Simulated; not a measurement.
System: wurtzite InP, space group P6_3mc, 4 atoms in the cell, relaxed with r2SCAN; unstrained, a = 4.170 Å, c = 6.845 Å (hexagonal axes). The cell is sheared in the xy plane (engineering strain), and the atoms are relaxed again with r2SCAN. Points keep the names of the unstrained cell; those that the strain makes unlike carry their reduced coordinates. Level of theory: PBE, built-in PAW set, no spin polarisation, no spin-orbit coupling, 12×12×4 k mesh, 420 eV cutoff, Fermi-Dirac smearing of 0.02 eV.

At 0 % the lowest conduction levels at the points plotted lie 0.65 eV (Γ), 1.76 eV (L (½ ½ ½)), 1.76 eV (A), 1.76 eV (L (0 ½ ½)) and 1.76 eV (L (½ 0 ½)) above the valence top at Γ.

> How does each level move from 0 % to +4 %?

Γ falls by 0.12 eV, L (½ ½ ½) falls by 0.21 eV, A falls by 0.12 eV, L (0 ½ ½) falls by 0.10 eV and L (½ 0 ½) stays within 0.02 eV. Unstrained, the L points are equivalent. At +4 % the lowest conduction level is 1.55 eV at L (½ ½ ½), 1.66 eV at L (0 ½ ½) and 1.74 eV at L (½ 0 ½) above the valence top, a splitting of 0.19 eV, or 47 meV for each 1 % of strain on average. The lowest is the one at Γ, over the whole range, so among these points the gap stays direct.

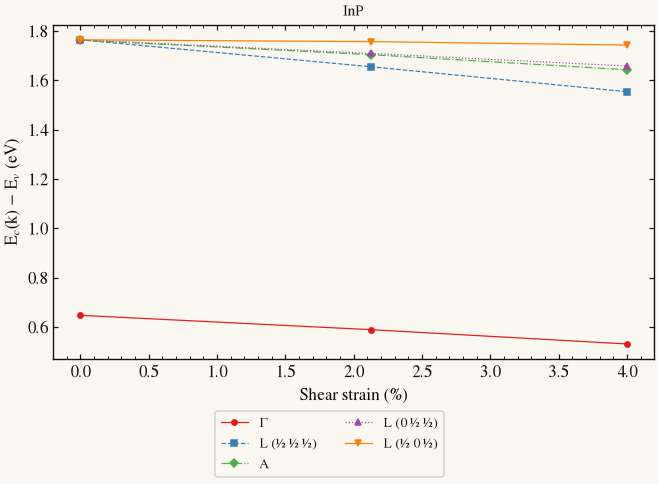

Lowest conduction level at each named k point, counted from the valence-band top at Γ.

```
 strain  Γ (eV)  L (½ ½ ½) (eV)  A (eV)  L (0 ½ ½) (eV)  L (½ 0 ½) (eV)
    0 %    0.65            1.76    1.76            1.76            1.76
+2.13 %    0.59            1.65    1.70            1.71            1.76
   +4 %    0.53            1.55    1.64            1.66            1.74
```

The strain splits the twofold valence top at Γ, and levels count from its highest part. Spin-orbit coupling is left out, which matters for In. LDA, GGA and most meta-GGA functionals understate gaps. The usual form of InP is zincblende.

Run times: 3 timed runs behind this (PBE single point; inputs of 4 atoms) took 3.6 to 17 s of wall time each, on 4 threads of Arm Neoverse V2 (where recorded). Some hosts were shared with other jobs. The program was a development build.
